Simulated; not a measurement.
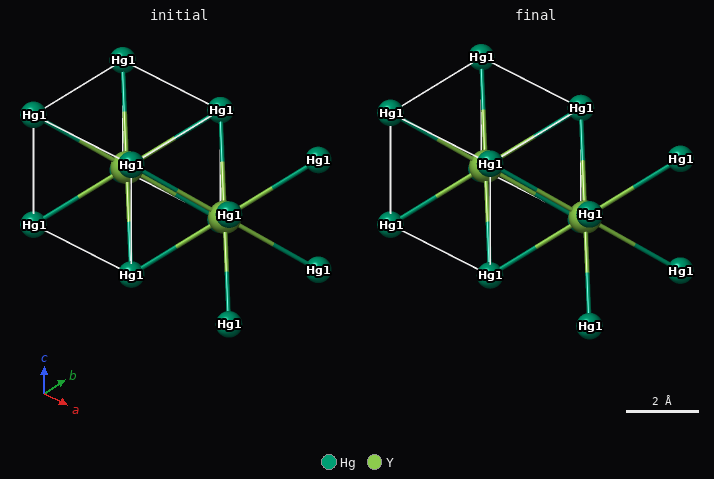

The structure of solid YHg (a generated structure, set up in Pm-3m) before (left) and after (right) a relaxation, at one scale.

A ball-and-stick model of the cell of the calculation, repeated 2 × 1 × 1 with one cell outlined, seen from a free direction.

Computed with DFT, PAW plane waves, PBE.

Input
```yaml
crystal:
  lattice:
    - [3.683976, 0.0, 0.0]
    - [0.0, 3.683976, 0.0]
    - [0.0, 0.0, 3.683976]
  atoms:
    - { symbol: Hg, position: [0.0, 0.0, 0.0] }
    - { symbol: "Y", position: [0.5, 0.5, 0.5] }
  symmetry: { tolerance: 0.0003 }
kpoints:
  mp_grid: { grid: [5, 5, 5], shift: [0, 0, 0] }
magnetization:
  spin_polarized: false
scf:
  occupations: { method: fermi_dirac }
  max_iter: 60
hamiltonian:
  pseudopotentials: { kind: paw }
  xc: pbe
basis:
  ecutwfc: 420
output:
  forces: true
  stress: true
  eigenvalues: true
relax:
  max_steps: 2
  cell: {}
```

Run as
```bash
dft run input.yaml --threads 1 --pin off --max-ram 2560MiB --backend cpu --events-out ev --progress --plain --runs-dir out
```

Q: Summarise the run.

A: The relaxation stopped without meeting its thresholds, so the last structure isn't shown to be converged. The input was poor on purpose: too few relaxation steps. The energy falls by 4.2 meV per atom in 1 geometry step. All forces vanish by symmetry, so only the cell relaxes. Pressure: 2.39 GPa at the start and −1.19 GPa at the end. The atoms keep their places relative to the cell (all moves are under 0.005 Å). The drawn cell changes as follows: a = b = c 3.684 → 3.751 Å (+1.8 %); the volume changes by +5.6 %. Near-neighbour distances that change, for instance: Hg1–Y2 3.190 → 3.249 Å. The space group stays Pm-3m (No. 221).

Time and hardware: the run behind this (2 atoms in its input) lasted 3.5 s of wall time on one thread of Arm Neoverse N1, with a peak memory of 0.29 GiB. The host was shared, and the program was a development build.
